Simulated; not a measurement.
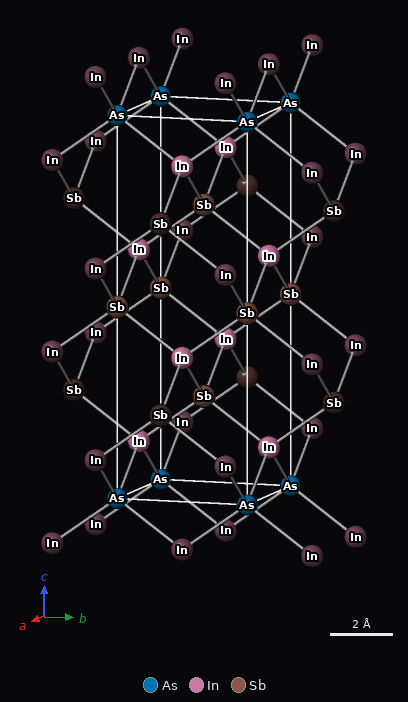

Fig. 1: The starting structure (ball-and-stick view of the cell of the calculation, seen slightly off an axis; neighbours outside the cell are drawn fainter). Near neighbours in the crystal (not all of them lie inside the picture): As has 4 In at 2.73 Å; In has 2 As at 2.73 Å and 2 Sb at 2.73 Å; Sb has 4 In at 2.73 Å; In has 4 Sb at 2.73 Å.

Geometry relaxation, with input and output: In4Sb3As (part 1 of 2)

System: In4Sb3As (P-4m2, 8 atoms in the cell).
Method: DFT, PBE, plane waves, PAW, no spin polarisation.

The structure was built on a prototype by a generator; it need not be a known phase.

Output
```
Engine: dft, aarch64-unknown-linux-gnu
Pseudopotentials: kind: paw
Pseudopotential: As, paw, valence charge 15, recommended cutoff 420 eV (normal), As.paw
Pseudopotential: In, paw, valence charge 13, recommended cutoff 420 eV (normal), In.paw
Pseudopotential: Sb, paw, valence charge 15, recommended cutoff 420 eV (normal), Sb.paw
Functional definition: PBE
  parameter kappa = 0.804
  parameter beta = 0.06672455060314922
  exchange = pbe_x(kappa = kappa, mu = beta*pi^2/3)
  correlation = pbe_c(beta = beta)
Crystal: 8 atoms, lattice volume = 251.368 Å³
Basis set: ecut = 420 eV, 4963 PW (Γ), exchange–correlation on 60×60×180 points (8 copies of the dense FFT grid, shifted against one another)
Bands: 68, of which v1, the nominal top of the filled ones, is band 56 counted from 1 (55 counted from 0)
Symmetry: 8 space group operations
Space group: P-4m2 (ITA 115), of the structure as read, at distance tolerance 6.3e-5 Å
k-points: 20 of 72
Non-local potential: As, projectors of the file, l = 0: 2, l = 1: 2, l = 2: 3, l = 3: 1
Non-local potential: In, projectors of the file, l = 0: 2, l = 1: 2, l = 2: 2, l = 3: 2
Non-local potential: Sb, projectors of the file, l = 0: 2, l = 1: 2, l = 2: 2, l = 3: 2
PAW form: soft (Blöchl's): semilocal exchange-correlation on the pseudo side does not see the compensation charge
PAW one-centre angular grid: As, 590 points (default); XC on 64 Gauss nodes
PAW one-centre angular grid: In, 590 points (default); XC on 64 Gauss nodes
PAW one-centre angular grid: Sb, 590 points (default); XC on 64 Gauss nodes
Initial density: superposition of atomic densities (neutral atoms: chi_scale 0, normalization atom), corrected by the library's trained network
Initial wavefunctions: pseudopotential atomic-orbital guess
Functional: x = pbe(κ = 0.804, μ = 0.2195149727645171), c = pbe(β = 0.06672455060314922)
SCF iter   1: F=—  HF=-46701.525376 eV  |F-HF|=—  |Δ(HF+E_count)|=         —  Δρ=1.92e-3  dr2=2.11e-2  ethr=1.77e-3  ⟨swp⟩=6.6  Hψ=5546  notcnv=0  defer=5
preconditioner: auto → LDOS  [insulator: Δε(μ)=0.460 eV  Ē_g=13.646 eV  σ=0.020 eV  W_gap=0.64  n_scr=56 (ndim 8)  ℏωp=19.9 eV  f_vac=0.100  D(μ)=0.95/eV (n_scr^D=2)  ε∞_Penn≈3.1  β→1.0]
SCF iter   2: F=—  HF=-46701.521546 eV  |F-HF|=—  |Δ(HF+E_count)|=   3.83e-3  Δρ=1.49e-3  dr2=1.10e-2  ethr=1.88e-5  ⟨swp⟩=3.4  Hψ=3360  notcnv=0  defer=108
SCF iter   3: F=—  HF=-46701.517531 eV  |F-HF|=—  |Δ(HF+E_count)|=   4.01e-3  Δρ=3.46e-4  dr2=3.06e-4  ethr=9.86e-6  ⟨swp⟩=2.1  Hψ=2508  notcnv=0  defer=108
SCF iter   4: F=—  HF=-46701.517460 eV  |F-HF|=—  |Δ(HF+E_count)|=   7.11e-5  Δρ=5.49e-5  dr2=7.52e-6  ethr=2.73e-7  ⟨swp⟩=2.0  Hψ=2373  notcnv=0  defer=108
SCF iter   5: F=—  HF=-46701.517418 eV  |F-HF|=—  |Δ(HF+E_count)|=   4.16e-5  Δρ=2.05e-5  dr2=2.75e-6  ethr=6.72e-9  ⟨swp⟩=2.0  Hψ=2373  notcnv=0  defer=108
SCF iter   6: F=—  HF=-46701.517418 eV  |F-HF|=—  |Δ(HF+E_count)|=   3.72e-8  Δρ=5.40e-6  dr2=1.76e-7  ethr=2.46e-9  ⟨swp⟩=2.0  Hψ=2373  notcnv=0  defer=108
SCF iter   7: F=-46701.517418 eV  HF=-46701.517418 eV  |F-HF|=9.31e-10  |Δ(HF+E_count)|=   1.14e-7  Δρ=1.63e-6  dr2=1.29e-8  ethr=8.93e-11  ⟨swp⟩=8.4  Hψ=7974  notcnv=0
SCF 1 converged in 7 iterations: F = -46701.517418 eV  dr2 = 1.29e-8
  greatest PAW one-centre occupation: 0.999 electrons in one spin orbital (limit 2), on the As atom at site 0 (counted from 0), in its partial waves of l = 2
relax step   1: F+E_penalty+E_count = -46701.51741849 eV  Δ(F+E_penalty+E_count) = +0.000e0 eV  max|allowed force component| = 1.138e0 eV/Å  Δτ_max = 0.0000 Å  P = +5.355 GPa  Ω = 251.368 Å³  (7 SCF iters, dr2 threshold 1.00e-7 eV, accepted)
Crystal: 8 atoms, lattice volume = 278.308 Å³
Basis set: ecut = 420 eV, 5435 PW (Γ), exchange–correlation on 60×60×180 points (8 copies of the dense FFT grid, shifted against one another)
Initial density: handed on by an earlier stage of this run
Initial wavefunctions: those handed on with the density
iter 1 solved again at ethr=8.44e-5 eV; its pass at ethr=3.10e-3 eV (dr2=9.45e-2 eV) is discarded
SCF iter   1: F=—  HF=-46702.059019 eV  |F-HF|=—  |Δ(HF+E_count)|=         —  Δρ=7.60e-3  dr2=9.39e-2  ethr=8.44e-5  ⟨swp⟩=3.0  Hψ=7365  notcnv=0
preconditioner: auto → LDOS  [insulator: Δε(μ)=0.196 eV  Ē_g=13.264 eV  σ=0.020 eV  W_gap=0.54  n_scr=56 (ndim 8)  ℏωp=18.9 eV  f_vac=0.135  D(μ)=0.79/eV (n_scr^D=2)  ε∞_Penn≈3.0  β→1.0]
SCF iter   2: F=—  HF=-46702.058364 eV  |F-HF|=—  |Δ(HF+E_count)|=   6.55e-4  Δρ=3.12e-3  dr2=2.88e-2  ethr=8.38e-5  ⟨swp⟩=3.0  Hψ=2555  notcnv=0
SCF iter   3: F=—  HF=-46702.048728 eV  |F-HF|=—  |Δ(HF+E_count)|=   9.64e-3  Δρ=1.12e-3  dr2=7.84e-3  ethr=2.57e-5  ⟨swp⟩=3.5  Hψ=2967  notcnv=0
SCF iter   4: F=—  HF=-46702.046802 eV  |F-HF|=—  |Δ(HF+E_count)|=   1.93e-3  Δρ=3.24e-4  dr2=5.99e-4  ethr=7.00e-6  ⟨swp⟩=2.6  Hψ=2344  notcnv=0
SCF iter   5: F=—  HF=-46702.046586 eV  |F-HF|=—  |Δ(HF+E_count)|=   2.16e-4  Δρ=6.39e-5  dr2=1.54e-5  ethr=5.34e-7  ⟨swp⟩=2.0  Hψ=2073  notcnv=0
SCF iter   6: F=—  HF=-46702.046589 eV  |F-HF|=—  |Δ(HF+E_count)|=   3.16e-6  Δρ=1.91e-5  dr2=1.03e-6  ethr=1.38e-8  ⟨swp⟩=2.0  Hψ=2291  notcnv=0
SCF iter   7: F=-46702.046590 eV  HF=-46702.046590 eV  |F-HF|=1.09e-7  |Δ(HF+E_count)|=   8.86e-7  Δρ=5.26e-6  dr2=1.07e-7  ethr=7.14e-10  ⟨swp⟩=9.9  Hψ=9935  notcnv=0
SCF 2 converged in 7 iterations: F = -46702.046590 eV  dr2 = 1.07e-7
  Residual-converged pass: ⟨swp⟩=1.0  Hψ=1440  notcnv=0  max |occ|·‖R‖ = 7.1e-9 eV (tolerance 1.0e-8 eV)  dr2=1.07e-7  dr2_onsite=7.87e-8  max |Δocc| = 5.0e-11
relax step   2: F+E_penalty+E_count = -46702.04658971 eV  Δ(F+E_penalty+E_count) = -5.292e-1 eV  max|allowed force component| = 4.955e-1 eV/Å  Δτ_max = 0.1948 Å  P = -0.029 GPa  Ω = 278.308 Å³  energy of the carried Pulay correction = -5.735e-3 eV  (7 SCF iters, dr2 threshold 8.00e-7 eV, accepted)
Crystal: 8 atoms, lattice volume = 277.990 Å³
iter 1 solved again at ethr=1.10e-5 eV; its pass at ethr=3.10e-3 eV (dr2=1.24e-2 eV) is discarded
SCF iter   1: F=—  HF=-46702.089302 eV  |F-HF|=—  |Δ(HF+E_count)|=         —  Δρ=2.67e-3  dr2=1.23e-2  ethr=1.10e-5  ⟨swp⟩=3.1  Hψ=5780  notcnv=0
preconditioner: auto → LDOS  [insulator: Δε(μ)=0.247 eV  Ē_g=13.245 eV  σ=0.020 eV  W_gap=0.55  n_scr=56 (ndim 8)  ℏωp=18.9 eV  f_vac=0.117  D(μ)=0.81/eV (n_scr^D=2)  ε∞_Penn≈3.0  β→1.0]
SCF iter   2: F=—  HF=-46702.087741 eV  |F-HF|=—  |Δ(HF+E_count)|=   1.56e-3  Δρ=9.50e-4  dr2=6.02e-3  ethr=1.10e-5  ⟨swp⟩=3.4  Hψ=2429  notcnv=0
SCF iter   3: F=—  HF=-46702.086405 eV  |F-HF|=—  |Δ(HF+E_count)|=   1.34e-3  Δρ=2.61e-4  dr2=1.20e-3  ethr=5.38e-6  ⟨swp⟩=3.0  Hψ=2402  notcnv=0
SCF iter   4: F=—  HF=-46702.086229 eV  |F-HF|=—  |Δ(HF+E_count)|=   1.77e-4  Δρ=9.35e-5  dr2=2.96e-5  ethr=1.07e-6  ⟨swp⟩=2.0  Hψ=1461  notcnv=0
SCF iter   5: F=—  HF=-46702.086169 eV  |F-HF|=—  |Δ(HF+E_count)|=   6.01e-5  Δρ=1.82e-5  dr2=3.23e-6  ethr=2.64e-8  ⟨swp⟩=2.0  Hψ=2481  notcnv=0
SCF iter   6: F=-46702.086168 eV  HF=-46702.086169 eV  |F-HF|=3.78e-8  |Δ(HF+E_count)|=   2.10e-7  Δρ=6.09e-6  dr2=1.38e-7  ethr=7.14e-10  ⟨swp⟩=9.7  Hψ=9566  notcnv=0
SCF 3 converged in 6 iterations: F = -46702.086168 eV  dr2 = 1.38e-7
relax step   3: F+E_penalty+E_count = -46702.08616849 eV  Δ(F+E_penalty+E_count) = -3.958e-2 eV  max|allowed force component| = 1.012e-1 eV/Å  Δτ_max = 0.0522 Å  P = +0.009 GPa  Ω = 277.990 Å³  energy of the carried Pulay correction = -5.671e-3 eV  (6 SCF iters, dr2 threshold 8.00e-7 eV, accepted)
Crystal: 8 atoms, lattice volume = 278.058 Å³
iter 1 solved again at ethr=5.15e-7 eV; its pass at ethr=3.10e-3 eV (dr2=5.76e-4 eV) is discarded
SCF iter   1: F=—  HF=-46702.088954 eV  |F-HF|=—  |Δ(HF+E_count)|=         —  Δρ=5.88e-4  dr2=5.22e-4  ethr=5.15e-7  ⟨swp⟩=3.3  Hψ=6294  notcnv=0
preconditioner: auto → LDOS  [insulator: Δε(μ)=0.252 eV  Ē_g=13.242 eV  σ=0.020 eV  W_gap=0.57  n_scr=56 (ndim 8)  ℏωp=18.9 eV  f_vac=0.117  D(μ)=0.86/eV (n_scr^D=2)  ε∞_Penn≈3.0  β→1.0]
SCF iter   2: F=—  HF=-46702.088864 eV  |F-HF|=—  |Δ(HF+E_count)|=   9.04e-5  Δρ=2.00e-4  dr2=1.37e-4  ethr=4.66e-7  ⟨swp⟩=2.0  Hψ=2081  notcnv=0
SCF iter   3: F=—  HF=-46702.088820 eV  |F-HF|=—  |Δ(HF+E_count)|=   4.37e-5  Δρ=6.72e-5  dr2=2.88e-5  ethr=1.23e-7  ⟨swp⟩=2.0  Hψ=2081  notcnv=0
SCF iter   4: F=-46702.088812 eV  HF=-46702.088812 eV  |F-HF|=4.41e-7  |Δ(HF+E_count)|=   7.51e-6  Δρ=1.27e-5  dr2=5.40e-7  ethr=5.71e-10  ⟨swp⟩=8.6  Hψ=11275  notcnv=0
SCF 4 converged in 4 iterations: F = -46702.088812 eV  dr2 = 5.40e-7
relax step   4: F+E_penalty+E_count = -46702.08881185 eV  Δ(F+E_penalty+E_count) = -2.643e-3 eV  max|allowed force component| = 6.114e-3 eV/Å  Δτ_max = 0.0138 Å  P = -0.009 GPa  Ω = 278.058 Å³  energy of the carried Pulay correction = -5.684e-3 eV  (4 SCF iters, dr2 threshold 6.39e-7 eV, accepted)
Crystal: 8 atoms, lattice volume = 278.002 Å³
iter 1 solved again at ethr=1.23e-9 eV; its pass at ethr=3.10e-3 eV (dr2=1.38e-6 eV) is discarded
SCF iter   1: F=—  HF=-46702.088842 eV  |F-HF|=—  |Δ(HF+E_count)|=         —  Δρ=1.97e-5  dr2=1.12e-6  ethr=1.23e-9  ⟨swp⟩=3.0  Hψ=5622  notcnv=0
preconditioner: auto → LDOS  [insulator: Δε(μ)=0.252 eV  Ē_g=13.243 eV  σ=0.020 eV  W_gap=0.57  n_scr=56 (ndim 8)  ℏωp=18.9 eV  f_vac=0.117  D(μ)=0.86/eV (n_scr^D=2)  ε∞_Penn≈3.0  β→1.0]
SCF iter   2: F=—  HF=-46702.088831 eV  |F-HF|=—  |Δ(HF+E_count)|=   1.13e-5  Δρ=1.05e-5  dr2=1.35e-6  ethr=9.97e-10  ⟨swp⟩=2.0  Hψ=2481  notcnv=0
SCF iter   3: F=—  HF=-46702.088831 eV  |F-HF|=—  |Δ(HF+E_count)|=   2.32e-7  Δρ=3.39e-6  dr2=2.80e-7  ethr=9.97e-10  ⟨swp⟩=2.0  Hψ=2318  notcnv=0
SCF iter   4: F=—  HF=-46702.088831 eV  |F-HF|=—  |Δ(HF+E_count)|=   4.54e-8  Δρ=1.22e-6  dr2=8.23e-9  ethr=2.50e-10  ⟨swp⟩=2.0  Hψ=1530  notcnv=0
SCF iter   5: F=-46702.088831 eV  HF=-46702.088831 eV  |F-HF|=4.44e-10  |Δ(HF+E_count)|=   2.76e-9  Δρ=1.79e-7  dr2=2.54e-10  ethr=2.09e-12  ⟨swp⟩=8.0  Hψ=7809  notcnv=0
SCF 5 converged in 5 iterations: F = -46702.088831 eV  dr2 = 2.54e-10
relax step   5: F+E_penalty+E_count = -46702.08883050 eV  Δ(F+E_penalty+E_count) = -1.865e-5 eV  max|allowed force component| = 4.314e-4 eV/Å  Δτ_max = 0.0007 Å  P = -0.001 GPa  Ω = 278.002 Å³  energy of the carried Pulay correction = -5.673e-3 eV  (5 SCF iters, dr2 threshold 2.34e-9 eV, accepted)
Basis set: ecut = 420 eV, 5435 PW (Γ), exchange–correlation on 64×64×180 points (8 copies of the dense FFT grid, shifted against one another)
Initial wavefunctions: pseudopotential atomic-orbital guess (no wavefunctions were taken with the density)
iter 1 solved again at ethr=3.59e-7 eV; its pass at ethr=3.10e-3 eV (dr2=4.02e-4 eV) is discarded
SCF iter   1: F=—  HF=-46702.093360 eV  |F-HF|=—  |Δ(HF+E_count)|=         —  Δρ=1.26e-4  dr2=8.14e-6  ethr=3.59e-7  ⟨swp⟩=3.1  Hψ=9019  notcnv=0
SCF iter   2: F=—  HF=-46702.093466 eV  |F-HF|=—  |Δ(HF+E_count)|=   1.06e-4  Δρ=5.19e-5  dr2=5.09e-6  ethr=7.27e-9  ⟨swp⟩=2.0  Hψ=2481  notcnv=0
SCF iter   3: F=—  HF=-46702.093463 eV  |F-HF|=—  |Δ(HF+E_count)|=   2.78e-6  Δρ=1.17e-5  dr2=3.41e-7  ethr=4.54e-9  ⟨swp⟩=2.0  Hψ=2481  notcnv=0
SCF iter   4: F=—  HF=-46702.093463 eV  |F-HF|=—  |Δ(HF+E_count)|=   3.58e-8  Δρ=1.76e-6  dr2=6.97e-9  ethr=3.04e-10  ⟨swp⟩=2.0  Hψ=2481  notcnv=0
SCF iter   5: F=—  HF=-46702.093463 eV  |F-HF|=—  |Δ(HF+E_count)|=   3.00e-9  Δρ=3.78e-7  dr2=3.98e-10  ethr=6.22e-12  ⟨swp⟩=2.0  Hψ=2481  notcnv=0
SCF iter   6: F=-46702.093463 eV  HF=-46702.093463 eV  |F-HF|=5.82e-11  |Δ(HF+E_count)|=  2.18e-10  Δρ=9.20e-8  dr2=6.22e-11  ethr=1.00e-12  ⟨swp⟩=7.2  Hψ=6492  notcnv=0
SCF 6 converged in 6 iterations: F = -46702.093463 eV  dr2 = 6.22e-11
relax step   6: F+E_penalty+E_count = -46702.09346338 eV  Δ(F+E_penalty+E_count) = -4.633e-3 eV  max|allowed force component| = 5.153e-4 eV/Å  Δτ_max = 0.0000 Å  P = -0.013 GPa  Ω = 278.002 Å³  stress off target by 1.44e-2 GPa  SCF on the basis re-selected at this cell (its energy is not comparable with the rows above)  (6 SCF iters)
```

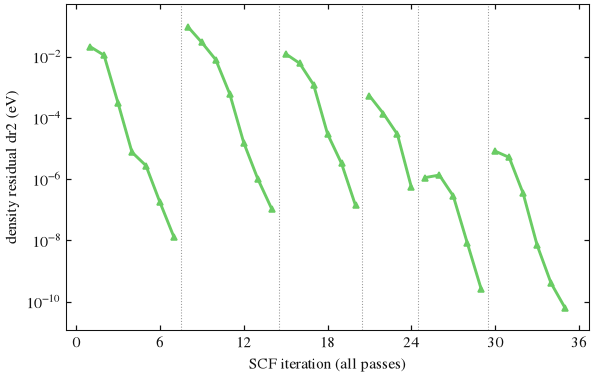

Fig. 2: Convergence of the self-consistent field: density residual dr2 against the SCF iteration. The dotted lines part the SCF passes of the relaxation: geometry steps, rejected trials and re-solves on a re-selected basis. The 6 passes take 4 to 7 iterations each, 35 in all.

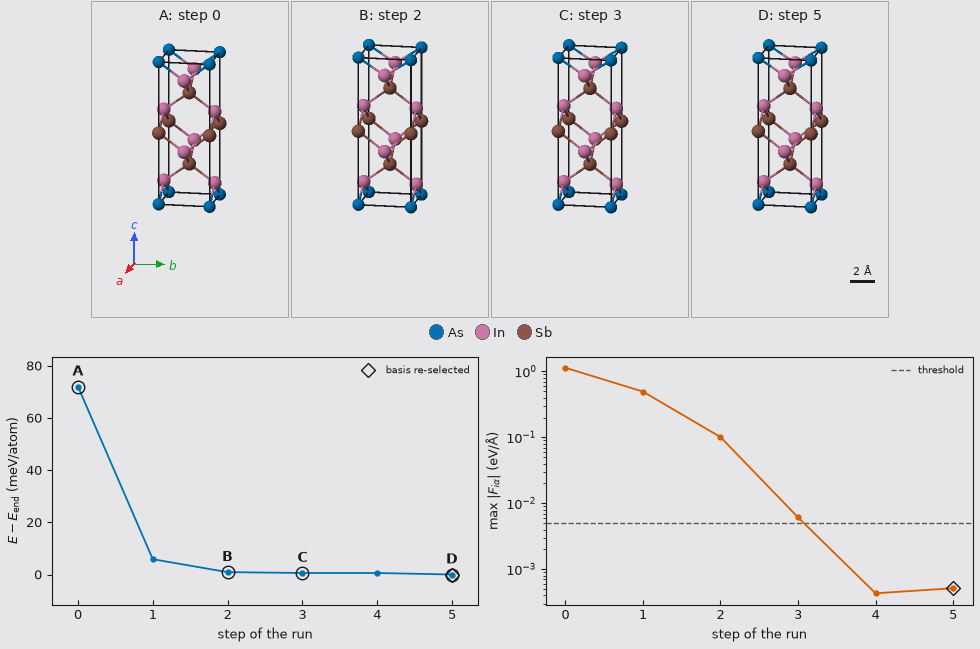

Fig. 3: Frames of the relaxation (ball-and-stick view of the cell of the calculation, seen slightly off an axis) above the curves, on which the letters mark them (the first geometry is step 0 here and step 1 in the log).

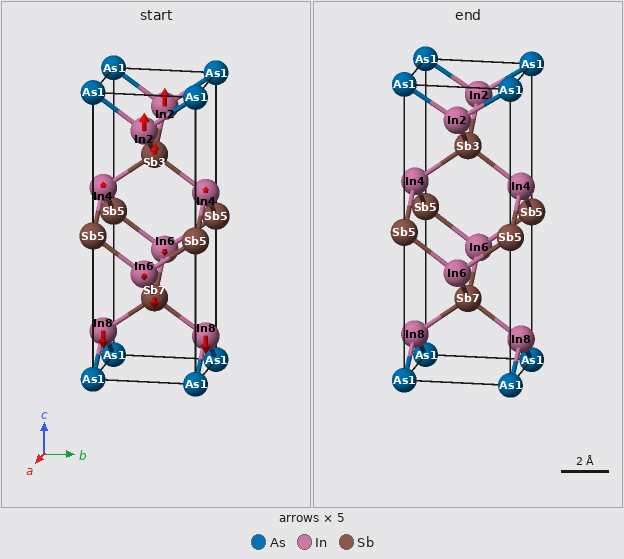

Fig. 4: Before (left) and after (right) the relaxation, at one scale (ball-and-stick view of the cell of the calculation, seen slightly off an axis). The red arrows give the displacements (without the part carried along by the change of the cell), magnified 5 times. Over 4 geometry steps the energy falls by 71.4 meV per atom. The largest force component goes from 1.1 to 0.00052 eV/Å. The pressure goes from 5.35 to −0.01 GPa. The largest moves relative to the cell, 0.16 Å, are those of In2 and In8. Largest moves by element: In 0.16 Å, Sb 0.11 Å. As stays in place. Cell: a = b 4.463 → 4.621 Å (+3.6 %), c 12.622 → 13.017 Å (+3.1 %). Volume +10.6 %. Among the contacts that change: In2–Sb3 2.733 → 2.857 Å. Among the angles that change: In2–As1–In2 109.5° → 115.2°, As1–In2–As1 109.5° → 115.2°, In2–As1–In8 109.5° → 106.7°. The space group stays P-4m2 (No. 115). A last SCF at the same geometry on a re-selected plane-wave basis shifts the energy by −0.6 meV per atom. (Atoms are counted from 1 in the order of the input.)

```
basis re-selected at this cell: Δ(F+E_penalty+E_count) = -4.633e-3 eV, ΔP = -0.013 GPa vs the last step (what re-selecting the basis moved, of the pressure what is left beyond the Pulay correction that the steps carried, after the strain that the cell walked since its last selection, with what the two solves' SCF thresholds leave and, on support functions, any second-order correction that the steps lacked; it is no measure of the basis error at this ecutwfc). The dense FFT grid was sized anew with the basis: this SCF ran on 32×32×90 points, the steps before it on 30×30×90, so part of this shift can come from that change (see relax.cell in the input reference). This SCF's stress stands 1.44e-2 GPa from its target on what of the cell is left free (relax.cell.stress_tol is 5.00e-2 GPa) and its largest allowed force component is 5.15e-4 eV/Å (relax.f_tol is 5.00e-3 eV/Å): within both
SCF converged after 6 iterations
Free energy (F): -46702.093463 eV
Harris-Foulkes:  -46702.093463 eV  (|F-HF|=5.82e-11)
Internal energy: -46702.092406 eV  (E = F + TS)
E sigma→0 (E₀):  -46702.092935 eV
Entropy (-TS):   -0.001057 eV (-0.132 meV/atom)
Fermi energy:    6.649603 eV
--- Per-component energies (eV) ---
  E_band       = -1178.212700
  E_kinetic    = 1692.400425
  E_local      = -13320.352112  (includes V_loc(G=0)·N_el)
  E_nonlocal   = 1885.796861
  E_hartree    = 5897.956579
  E_xc         = -1352.811720
  E_vxc        = -761.277930  (∫ρ·V_xc dr)
  E_paw        = -32183.955705  (= ΣΔE_a)
  E_vpaw       = -2470.693061  (= ΣTr[D̂ρ^β])
  E_aug_tail   = 0.000106  (compensation charges beyond the density's cutoff)
  E_ewald      = -9321.126840
  E_smearing   = -0.001057  (= −TS)
  E_closure    = 0.000000  (closes the sum)
  Σ components = -46702.093463   (vs F -46702.093463, Δ=0.00e0)
--- Forces (eV/Å), atoms counted from 1 ---
  atom   1  As    -0.00000000    -0.00000000     0.00000000
  atom   2  In     0.00000000     0.00000000    -0.00051526
  atom   3  Sb    -0.00000000    -0.00000000     0.00037587
  atom   4  In     0.00000000     0.00000000    -0.00014938
  atom   5  Sb    -0.00000000    -0.00000000     0.00000000
  atom   6  In     0.00000000     0.00000000     0.00014938
  atom   7  Sb    -0.00000000    -0.00000000    -0.00037587
  atom   8  In     0.00000000     0.00000000     0.00051526
  max |Σ_I F_I| component: 1.86e-16 eV/Å
--- Stress (GPa, compression-positive) ---
       -0.013010       0.000000       0.000000
        0.000000      -0.013010       0.000000
        0.000000       0.000000      -0.014380
  P = ⅓ Tr σ = -0.0135 GPa (-0.135 kbar)
--- Band table (eV; the first three rows and the last of 20) ---
  k-point 0: bands = ["-28.5540", "-28.5484", "-28.5401", "-28.5401", "-28.5320", "-21.8003", "-21.8003", "-21.7966", "-21.7897", "-21.7825", "-21.7798", "-21.7798", "-21.7762", "-21.7762", "-21.7734", "-21.7734", "-21.7671", "-21.7671", "-21.7585", "-21.7585", "-7.9038", "-7.8429", "-7.8412", "-7.8240", "-7.8240", "-7.8060", "-7.7936", "-7.7936", "-7.7827", "-7.7827", "-7.7728", "-7.7639", "-7.7639", "-7.7592", "-7.7436", "-7.7338", "-7.7327", "-7.7271", "-7.7253", "-7.7226", "-4.2863", "-3.3615", "-3.0241", "-2.1284", "1.0362", "2.8365", "3.1256", "4.4655", "4.4655", "5.2271", "5.2271", "5.4852", "5.4852", "5.9746", "6.6094", "6.6436", "6.6436", "7.9946", "8.1309", "8.3348", "8.4402", "8.9614", "9.1980", "9.7967", "9.7967", "9.8299", "11.8264", "11.8264"]
```

The PBE relaxation behind this (8 atoms in its input) needed 39 s (wall time) on 4 threads of Arm Neoverse V2, with a peak memory of 0.86 GiB. Command: `dft run input.yaml --threads 4 --pin off --max-ram 6451MiB --backend cpu --events-out ev --progress --plain --runs-dir out`. The host was shared, so the time is rough. The program was a development build.
